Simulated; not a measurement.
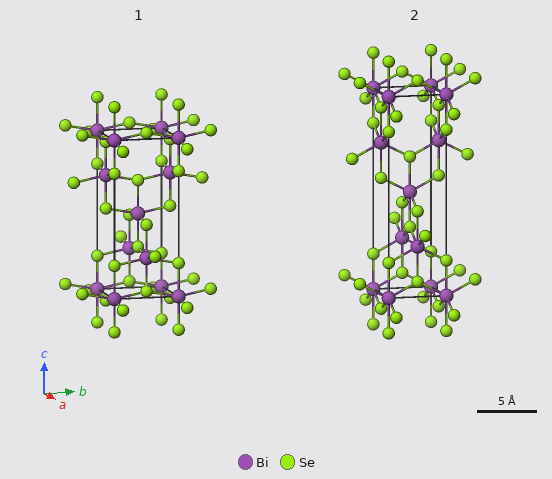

Two geometries of a crystal of BiSe$_{2}$ (built on the anatase_141 type), drawn at one scale. One is the start of a relaxation, the other its converged end. Style: ball-and-stick. Shown: the conventional cell (2 times the calculation's cell), slightly off an axis. Lengths and directions refer to the drawn axes.

Computed with an electronic-structure code, DFT PBE, scalar-relativistic, plane waves, PAW. Settings: plane-wave cutoff 420 eV; k-point mesh 10 × 10 × 10; occupations gaussian; smearing width 0.1 eV; no spin polarisation; cell and atoms relaxed; force threshold 0.01 eV/Å; at most 80 steps.

> Which of the two is the end point?

Structure 2 is the relaxed one. Case: anatase type (I4_1/amd, No. 141). The largest moves relative to the cell, 0.61 Å, are those of Se atoms. Bi stays in place. Cell: a = b 5.671 → 5.096 Å (−10.1 %), c 13.710 → 17.393 Å (+26.9 %). Volume +2.4 %. Some distances before and after: Se–Se 3.667 → 3.085 Å, Bi–Se 2.877 → 3.044 Å, Bi–Se 2.888 → 2.862 Å. Bond angles that change, for instance: Se–Bi–Se 158.0° → 125.8°, Bi–Se–Bi 158.0° → 125.8°, Se–Bi–Se 79.0° → 62.9°. The space group stays I4_1/amd (No. 141). The energy falls by 19.7 meV per atom in 14 accepted moves (19 points after the start). Largest force component: 0.024 eV/Å at the start, 0.0015 eV/Å at the end. Pressure: −0.11 GPa at the start and −0.01 GPa at the end. The line search rejected the trial steps at points 6, 13 of the run, counted from 0. At 3 points the geometry stayed and the basis and grid were re-selected for the new cell (energy shift of 0.4 meV per atom at most each time). The run took 17 min on 1 thread of Intel(R) Xeon(R) 6975P-C (Granite Rapids) (shared host), peak memory 1.3 GiB.
